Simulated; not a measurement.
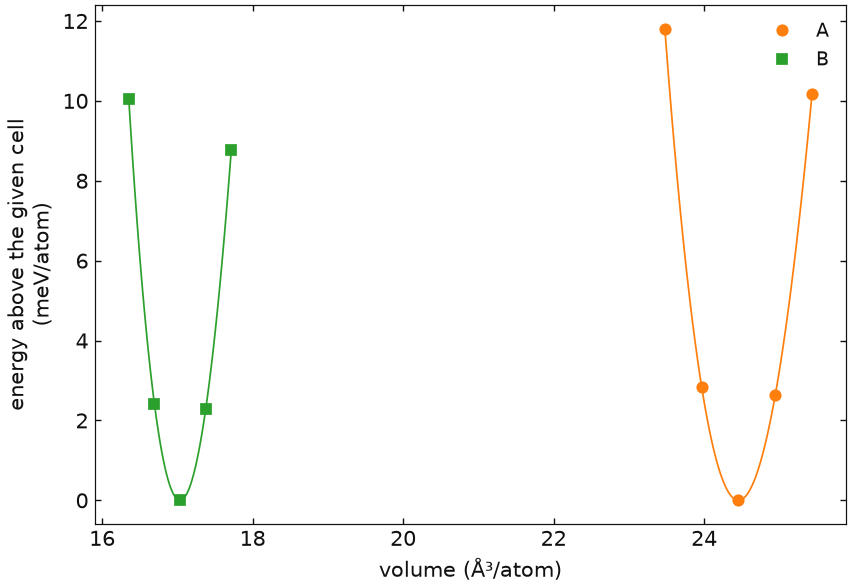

The figure compares two calculations of the energy against volume, each curve from its own zero. The first is for ScS, space group Fm-3m (No. 225) (cell built by us, not taken from a database).

The cell holds 2 atoms.

Method: plane-wave density functional theory, PAW datasets, Gaussian smearing 0.05 eV: equation of state, the given cell scaled in volume with shape and atoms relaxed at each volume (as far as symmetry leaves them free); third-order Birch-Murnaghan fit. Level: PBEsol, no spin polarisation.

| setting | value |
| --- | --- |
| PAW set | soft_2 |
| wave cutoff | 420 eV |
| k mesh | 10×10×10 |
| symmetry use | detected |

In the second, Sc is replaced by La on all its sites, which gives LaS in the same structure.

**Which of A and B is the second calculation, and what did the change do?**

A. The equilibrium volume rises from 17.03 to 24.46 Å³/atom (+44 %) and the bulk modulus falls from 110 to 90 GPa (−18 %).

V0 and the bulk modulus come from third-order Birch–Murnaghan fits.

Timing: 10 of the runs behind this (PBEsol single point; inputs of 2 atoms) took 0.9 to 4.1 s of wall time each (median 1.3 s), on 4 threads (processor not recorded). Launch command: `dft run input.yaml --threads 4 --pin off --max-ram 4096MiB --backend cpu --events-out ev --progress --plain --runs-dir out`. The program was a development build.
